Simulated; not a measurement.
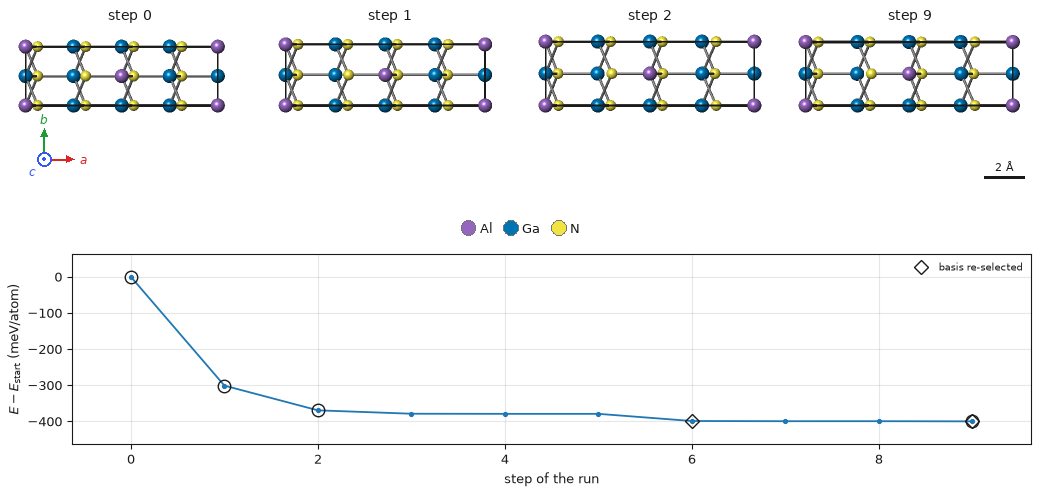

Frames of a relaxation of a crystal of AlGa₃N₄ (a generated structure, set up in Cm), marked on the history of the run. Style: ball-and-stick. Shown: the conventional cell (2 times the calculation's cell), along the c axis. Lengths and directions refer to the drawn axes.

Method: DFT, PBE, plane waves, PAW. (plane-wave cutoff 420 eV; k-point mesh 8 × 8 × 4; occupations fermi dirac; smearing width 0.02 eV; no spin polarisation; cell and atoms relaxed; force threshold 0.005 eV/Å)

**What happens along the run?**

An N atom moves most relative to the cell: 0.058 Å along [−1 0 −3]. Largest moves by element: N 0.058 Å, Ga 0.018 Å, Al 0.004 Å. The drawn cell changes as follows: a 9.815 → 10.582 Å (+7.8 %), b 2.959 → 3.191 Å (+7.8 %), c 5.126 → 5.524 Å (+7.8 %); the volume changes by +25.2 %. Near-neighbour distances that change, for instance: Ga–N 1.812 → 1.977 Å, Al–N 1.812 → 1.919 Å. Among the angles between lasting bonds that change: Al–N–Al 109.5° → 112.5°, N–Al–N 109.5° → 112.5°, Ga–N–Ga 109.5° → 107.1°. The space group stays Cm (No. 8). After 7 accepted moves (9 points after the start) the energy has fallen by 400 meV per atom. The largest force component goes from 1.7 to 0.0016 eV/Å. The pressure goes from 65.12 to 0.01 GPa. The SCF was repeated twice at an unchanged geometry on a basis and grid sized afresh for the cell, which shifted the energy by 19.8 meV per atom at most. Cost: 61 s on 4 threads of Arm Neoverse V1, on a shared host, peak memory 0.53 GiB. Energy changes below include the shifts from bases selected anew. From step 0 to 1: N atoms move most (0.03 Å), volume +11.8 %, energy −301 meV per atom. From step 1 to 2: an N atom moves most (0.03 Å), volume +14.6 %, energy −68.4 meV per atom. From step 2 to 9: volume −2.2 %, energy −30.5 meV per atom.

```json
{"step": "0", "E − E(0), meV/atom": "0.00", "largest force component, eV/Å": "1.7071", "pressure, GPa": "65.12", "volume, Å³/atom": "9.164", "note": ""}
{"step": "1", "E − E(0), meV/atom": "-300.84", "largest force component, eV/Å": "0.6222", "pressure, GPa": "24.98", "volume, Å³/atom": "10.245", "note": ""}
{"step": "2", "E − E(0), meV/atom": "-369.21", "largest force component, eV/Å": "0.0479", "pressure, GPa": "-6.64", "volume, Å³/atom": "11.741", "note": ""}
{"step": "3", "E − E(0), meV/atom": "-378.60", "largest force component, eV/Å": "0.0351", "pressure, GPa": "-0.93", "volume, Å³/atom": "11.393", "note": ""}
{"step": "4", "E − E(0), meV/atom": "-378.91", "largest force component, eV/Å": "0.0173", "pressure, GPa": "0.00", "volume, Å³/atom": "11.341", "note": ""}
{"step": "5", "E − E(0), meV/atom": "-378.91", "largest force component, eV/Å": "0.0012", "pressure, GPa": "0.00", "volume, Å³/atom": "11.341", "note": ""}
{"step": "6", "E − E(0), meV/atom": "-398.74", "largest force component, eV/Å": "0.0020", "pressure, GPa": "2.20", "volume, Å³/atom": "11.341", "note": "same geometry, new basis"}
{"step": "7", "E − E(0), meV/atom": "-399.26", "largest force component, eV/Å": "0.0037", "pressure, GPa": "0.21", "volume, Å³/atom": "11.465", "note": ""}
{"step": "8", "E − E(0), meV/atom": "-399.22", "largest force component, eV/Å": "0.0014", "pressure, GPa": "0.00", "volume, Å³/atom": "11.478", "note": ""}
{"step": "9", "E − E(0), meV/atom": "-399.68", "largest force component, eV/Å": "0.0016", "pressure, GPa": "0.01", "volume, Å³/atom": "11.478", "note": "same geometry, new basis"}
```
